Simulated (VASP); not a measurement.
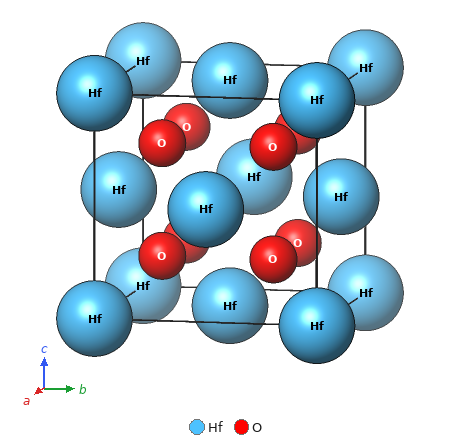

HfO2, fluorite (CaF₂ type), space group Fm-3m (No. 225), a = 5.200 Å, b = 5.200 Å, c = 5.200 Å, α = 90.00°, β = 90.00°, γ = 90.00°. Shown here is a spheres-only view of the crystal, taken slightly off an axis. The wireframe shows the conventional unit cell. This one geometry was run with four functionals. The cell is a cell made by a generator, which needn't be a real form of the compound. Other forms of this composition are known.

Alike in all runs: VASP 6.6.1; cutoff 700 eV; k mesh 6 × 6 × 6 on the run's cell of 3 atoms; occupations gaussian, width 0.05 eV; no spin polarisation; no spin-orbit coupling. LDA runs use LDA potentials, the others PBE ones.

| level | pressure (GPa) | gap (eV) |
| --- | --- | --- |
| PBE | -16.3 | 3.60 |
| PBEsol | -23.1 | 3.48 |
| LDA | ? | ? |
| HSE06 | -23.4 | 5.13 |

What does LDA give?

Answer. Pressure -28.5 GPa; gap 3.40 eV. That is the lowest pressure of all.

Order the levels by the equilibrium volume that these pressures point to, smallest first.

Answer. LDA (-28.5 GPa), HSE06 (-23.4 GPa), PBEsol (-23.1 GPa), PBE (-16.3 GPa). A higher pressure at one volume points to a larger equilibrium volume, as long as the bulk moduli are alike; rows a few tenths of a GPa apart can't be told apart.

Gaps are the least found among the computed k-points, which can miss the band edges.

Caveat: rows whose functional differs from that of their potentials carry a shift in pressure and volume, which can reorder them; spin-orbit coupling is left out, which shifts the gaps of compounds of heavy elements.

Wall-clock times with 3 atoms in the input: LDA single point, 11 s; PBEsol single point, 13 s; PBE single point, 13 s; HSE06 single point, 57 min. They ran on one MPI rank of Intel Xeon Platinum 8259CL (Skylake/Cascade Lake). Launch command: `mpirun -np 1 vasp_std > vasp.out`. Each time covers all that its run computed. The hosts were shared with other jobs, which can slow a run.
